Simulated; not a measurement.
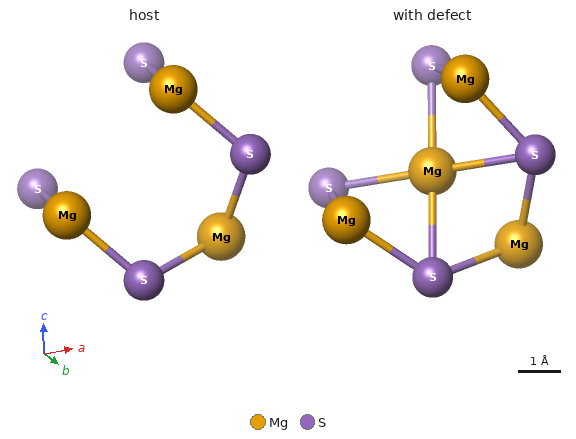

Left: perfect MgS. Right: the same region with one point defect, after relaxing the atoms in a supercell of 64 sites. The picture is a ball-and-stick view of the atoms within 4.6 Å of one point, in a slice 4.2 Å thick across the line of sight, seen from a free direction.

These are results of DFT, PBEsol, PAW, plane waves, not measurements. Settings: plane-wave cutoff 420 eV; k-point mesh 1 × 1 × 1; mesh shifted by (0.25, 0.25, 0.25); collinear spin. Fermi-Dirac smearing of 0.01 eV. The axes drawn are those of the host's conventional cell.

Question: Which defect is it?

Answer: An extra magnesium atom is put between the host's atoms (an interstitial).

The charge state of the cell is 0.

Question: What does the relaxation do around it?

Answer: The Mg atom starts at a place that has, in the undisturbed host, about 4 Mg at 2.44 to 2.45 Å, 6 S at 2.82 to 2.83 Å around it and ends with 4 Mg at 2.73 to 2.75 Å, 6 S at 2.74 to 2.76 Å. Of the host's atoms, a magnesium atom moves furthest from its site, by 0.30 Å. The cell ends without a net magnetic moment.

Time and hardware: the PBEsol relaxation behind this (65 atoms in its input) took 13 s of wall time on one NVIDIA GB300 GPU, with 8 threads of Arm Neoverse V2. The machine was shared, so the time is rough. The program was a development build.
